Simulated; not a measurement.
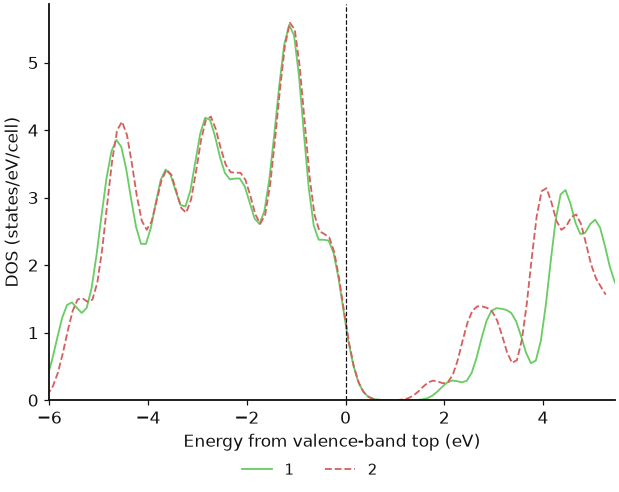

Total densities of states of LiNbO3 (cubic perovskite type before straining), space group Cmmm, 5 atoms in the primitive cell, relaxed with r2SCAN, then under −1.5 % shear xy strain (a = 3.93 Å, b = 3.93 Å, c = 3.93 Å, α = 90.00°, β = 90.00°, γ = 90.86°), by two methods on the same cell. The DOS curves are built from the levels of the k mesh with Gaussians 0.55 eV wide, which also blur the band edges; ripples of that width can come from the mesh. Each is counted from its own valence-band top.

Q: Which curve is which? The methods: PBE, r2SCAN.

A: 1 is r2SCAN; 2 is PBE. r2SCAN gives a gap of 2.11 eV and PBE gives a gap of 1.72 eV.

Settings. r2SCAN: built-in PAW set, no spin polarisation, no spin-orbit coupling, 6×6×6 k mesh, 500 eV cutoff, fixed occupations. PBE: built-in PAW set, no spin polarisation, no spin-orbit coupling, 6×6×6 k mesh, 420 eV cutoff, Fermi-Dirac smearing of 0.02 eV.

Gaps are the smallest over all k points computed. LDA, GGA and most meta-GGA functionals understate gaps. The cell was built by a generator and needn't be a form met in nature. r2SCAN: the PAW data sets were made with another functional.

Wall-clock times with 5 atoms in the input: PBE single point, 2.6 s; r2SCAN single point, 6 s. They ran on 2 threads (processor not recorded). This isn't a like-for-like benchmark. The program was a development build.
